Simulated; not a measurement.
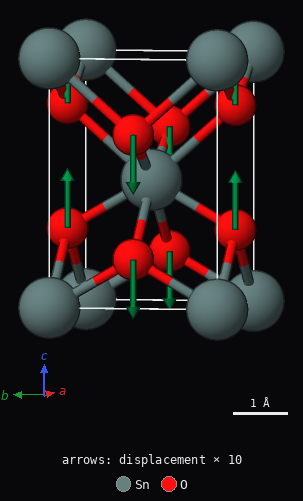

A relaxation of crystalline SnO₂ (built on the tetragonal host type). The starting structure is drawn; green arrows show the displacements (the part carried along by the change of the cell is left out), 10 times their true length.

Style: ball-and-stick. Shown: the cell of the calculation, from a free direction.

Level of theory: DFT, PBE, plane waves, PAW. Settings: plane-wave cutoff 420 eV; k-point mesh 8 × 8 × 6; occupations fermi dirac; smearing width 0.02 eV; no spin polarisation; cell and atoms relaxed; force threshold 0.005 eV/Å.

Q: Atoms of which element are displaced furthest, and by how much?

A: Oxygen: up to 0.11 Å, against 0.00 Å for tin.

Q: What did the optimiser do to the structure, and how much energy did it gain?

A: The largest moves relative to the cell, 0.11 Å, are those of O atoms. Sn stays in place. The volume changes by +48.7 %, with a = b 3.209 → 3.593 Å (+12.0 %), c 4.664 → 5.532 Å (+18.6 %). Near-neighbour distances that change, for instance: O–Sn 2.137 → 2.535 Å, O–Sn 1.849 → 2.045 Å. Among the angles between lasting bonds that change: Sn–O–Sn 97.3° → 90.3°, Sn–O–Sn 120.3° → 122.9°. The space group stays P4_2/nmc (No. 137). Over 12 accepted moves (16 points after the start) the energy falls by 1295 meV per atom. The largest force component goes from 1.8 to 0.00046 eV/Å. The pressure goes from 161.75 to 0.01 GPa. The SCF was repeated 4 times at an unchanged geometry on a basis and grid sized afresh for the cell, which shifted the energy by 102 meV per atom at most. Cost: 37 s on 2 threads of AMD EPYC 7R13 Processor (Zen 3), on a shared host, peak memory 0.64 GiB.
